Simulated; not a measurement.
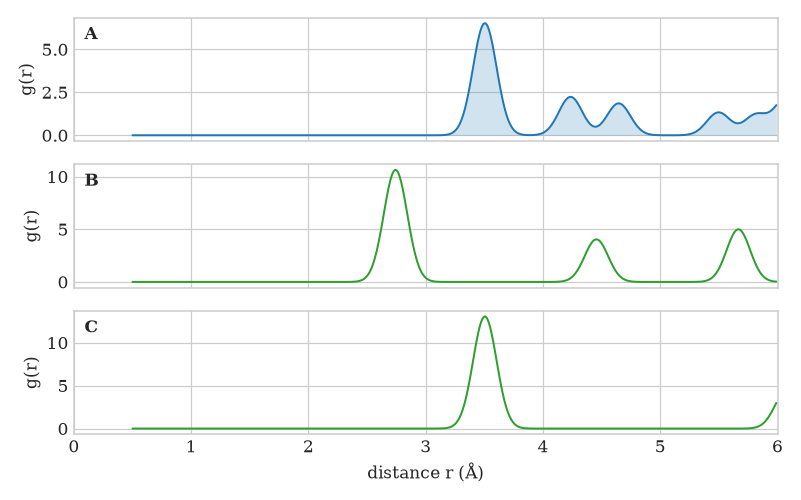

Partial pair correlation functions g(r) computed from the static structure of Te₂Mo, each distance broadened by a Gaussian of σ = 0.10 Å. It is based on the end point of a relaxation with the program, DFT, PBE, PAW with the program's default frozen-core files, scalar-relativistic; the starting structure was generated, so it need not be a known form of this composition.

Space group P-3m1 (No. 164). a = 3.509 Å, b = 3.509 Å, c = 7.901 Å, α = 90.00°, β = 90.00°, γ = 120.00°
| atom | site | symmetry | x | y | z |
| --- | --- | --- | --- | --- | --- |
| Mo | 1a | -3m. | 0.0000 | 0.0000 | 0.0000 |
| Te | 2d | 3m. | 0.3333 | 0.6667 | 0.2354 |

> Which pair of elements belongs to which panel?

panel A is Te–Te (first distance 3.51 Å); panel B is Mo–Te (first distance 2.75 Å); panel C is Mo–Mo (first distance 3.51 Å).

> Give the first two coordination shells of each pair (distances closer than 0.12 Å counted as one shell; neighbours averaged over all atoms of the first element).

| pair | first shell (Å) | neighbours in it | second shell (Å) | neighbours in the second |
| --- | --- | --- | --- | --- |
| Te–Te | 3.51 | 6 Te per Te | 4.24 | 3 |
| Mo–Te | 2.75 | 6 Te per Mo | 4.46 | 6 |
| Mo–Mo | 3.51 | 6 Mo per Mo | beyond the range | – |

The run behind this (3 atoms in its input) needed 1.8 min of wall time on one thread of Intel Xeon Platinum 8488C (Sapphire Rapids). Launch command: `dft run input.yaml --threads 1 --pin off --max-ram 3072MiB --backend cpu --events-out ev --progress --plain --runs-dir out`. The host was shared, so the time is rough. The program was a development build.
